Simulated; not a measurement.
System: Bi₂Te₃, space group R-3m, 5 atoms in the cell, Bi2Te3 type.

```yaml
crystal:
  lattice:
    - [2.20285, 1.27182, 10.07499]
    - [-2.20285, 1.27182, 10.07499]
    - [0.00000, -2.54363, 10.07499]
  atoms:
    - { symbol: Bi, position: [0.40029, 0.40029, 0.40029] }
    - { symbol: Bi, position: [0.59971, 0.59971, 0.59971] }
    - { symbol: Te, position: [0.00000, 0.00000, 0.00000] }
    - { symbol: Te, position: [0.20927, 0.20927, 0.20927] }
    - { symbol: Te, position: [0.79073, 0.79073, 0.79073] }
```

Level of theory: DFT PBE, spin-orbit coupling, plane waves, PAW, 8×8×8 k mesh, 420 eV cutoff, Gaussian smearing of 0.05 eV.

What will the band structure look like? The path is Γ–T–H2|H0–L–Γ–S0|S2–F–Γ.

The material is gapped. The gap along this path is 0.23 eV, from the valence-band top between T and H2 to the conduction-band bottom between Γ and T; the smallest direct gap, between T and H2, is only slightly larger at 0.28 eV. Points of the k mesh off the path narrow it to 0.11 eV. The top valence band spans 1.3 eV and the lowest conduction band 1.8 eV. The direct gaps are 0.57 eV at L, 0.72 eV at Γ and 1.54 eV at F.

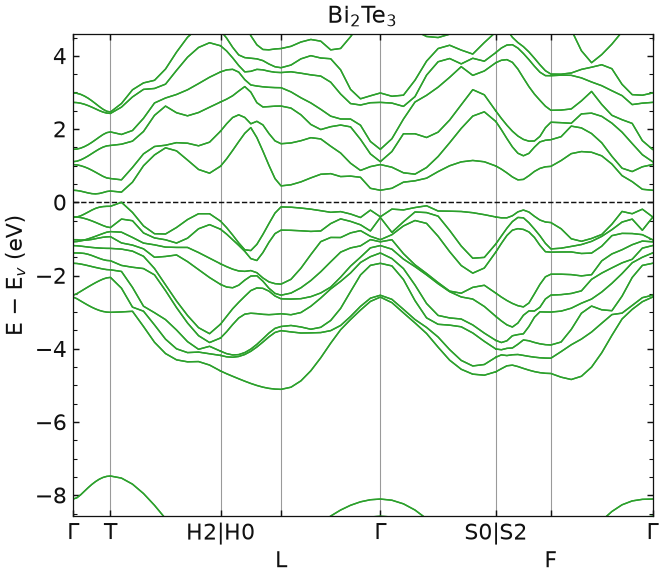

Band structure. Energies are counted from the top of the valence band.

The PBE single point with spin-orbit coupling behind this (5 atoms in its input) needed 95 s of wall time on 8 threads of Intel Xeon Platinum 8488C (Sapphire Rapids), with a peak memory of 3.6 GiB. Launch command: `dft run input.yaml --threads 8 --pin off --max-ram 15360MiB --backend cpu --events-out ev --progress --plain --runs-dir out`. The host was shared, so the time is rough. The program was a development build.
